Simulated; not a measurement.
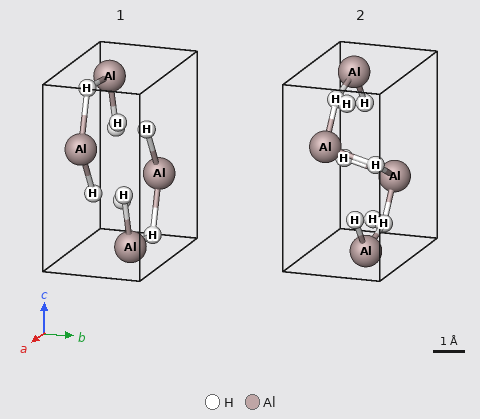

Two geometries of solid AlH$_{2}$ (a generated structure, set up in Pnma), drawn at one scale. One is the start of a relaxation, the other its converged end. Style: ball-and-stick. Shown: the cell of the calculation, slightly off an axis.

The calculation used DFT, PAW plane waves, r2SCAN. Set-up: plane-wave cutoff 500 eV; k-point mesh 4 × 6 × 3; occupations methfessel paxton; smearing width 0.0293 eV; no spin polarisation; atoms relaxed in a fixed cell; at most 80 steps.

Q: Which of the two is the end point?

A: Structure 2 is the relaxed one. The start is a swapped structure. Over 14 accepted moves (15 points after the start) the energy falls by 226 meV per atom. Largest force component: 0.45 eV/Å at the start, 0.0021 eV/Å at the end. The line search rejected the trial step at point 13 of the run, counted from 0. The largest moves, 1.41 Å, are those of H atoms. Largest moves by element: H 1.41 Å, Al 0.44 Å. The lattice vectors keep their values. Some distances before and after: Al–H 2.413 → 1.773 Å, Al–H 2.133 → 1.785 Å, Al–H 2.028 → 1.695 Å, Al–H 2.180 → 2.021 Å. New near contacts form: Al–H (2.41 → 1.77 Å). The space group stays Pnma (No. 62). The run took about 4 core-minutes on a shared host.
